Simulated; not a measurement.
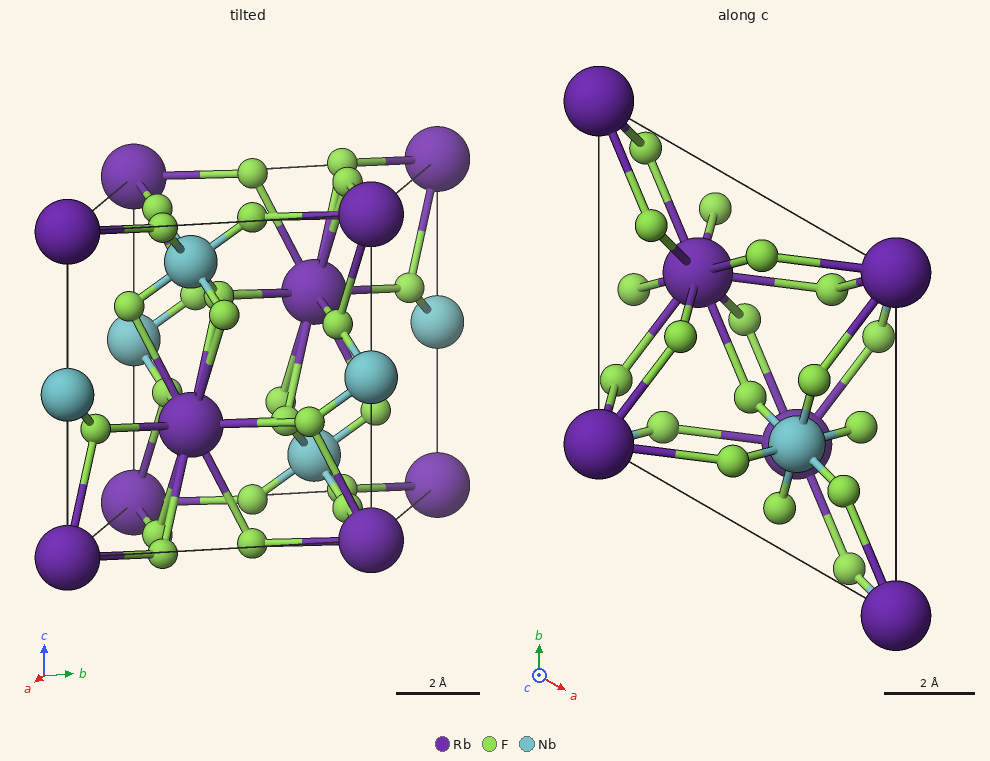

Figure: ball-and-stick view slightly off an axis and along the c axis. The conventional unit cell is outlined; an atom on or near a face, edge or corner is repeated at each equivalent position. Cell: a = 7.70 Å, b = 7.70 Å, c = 7.99 Å, α = 90.00°, β = 90.00°, γ = 120.00°.

About the cell: it is a generated cell, made by putting these elements into a known structure type (the compound may or may not exist in this form), and it is unrelaxed. It was run through an electronic-structure code as a DFT input.

### Describe the arrangement of the atoms.

Formula: RbNbF$_{6}$. The structure has R-3 (No. 148) symmetry and a rhombohedral (trigonal R) lattice. Content of the cell: 3 Rb, 3 Nb, 18 F (Z = 3). About every Rb there are twelve F at about 3.0 to 3.3 Å. Each F atom is coordinated by two Rb and one Nb (about 3.0 to 3.3 Å to Rb, 1.8 Å to Nb). Around each Nb lie six F in an octahedral arrangement at about 1.8 Å. With all bonds counted the structure is a three-dimensional framework. Leaving out the bonds to Rb, what remains is separate NbF6 groups.

The calculation used DFT, PAW plane waves, PBE, with an energy cutoff of 420 eV, k-points about 0.25 Å⁻¹ apart, Fermi-Dirac smearing of 0.1 eV, no spin polarisation.

### Is it conducting or gapped at this level?

An insulator at this level, with a gap of 6.54 eV on the k-mesh.

### How are the electrons shared out in a Bader analysis?

Rb +0.94 e; Nb +3.08 e; F -0.67 e.

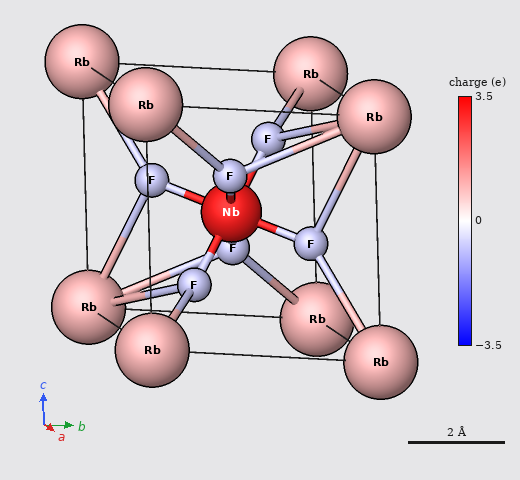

The atoms coloured by those charges. The run's cell of 8 atoms is drawn, so axes and origin can differ from the first picture.

### Is this an equilibrium geometry for the method given?

No. The largest force is 2.92 eV/Å, on F. The pressure is 12.9 GPa, so the cell would expand.

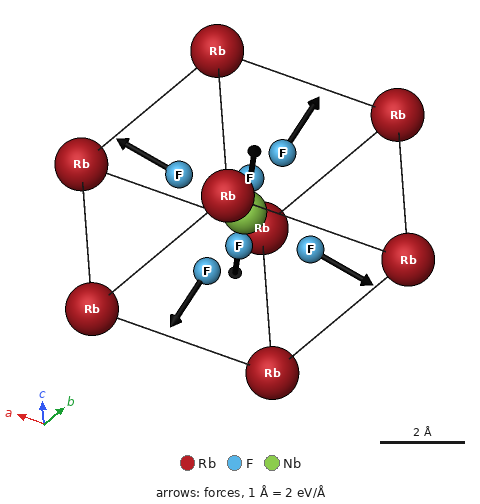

The forces as arrows. The run's cell of 8 atoms is drawn, so axes and origin can differ from the first picture.

Cost: the run behind this (8 atoms in its input) needed 72 s on one thread (processor not recorded). The program was a development build.
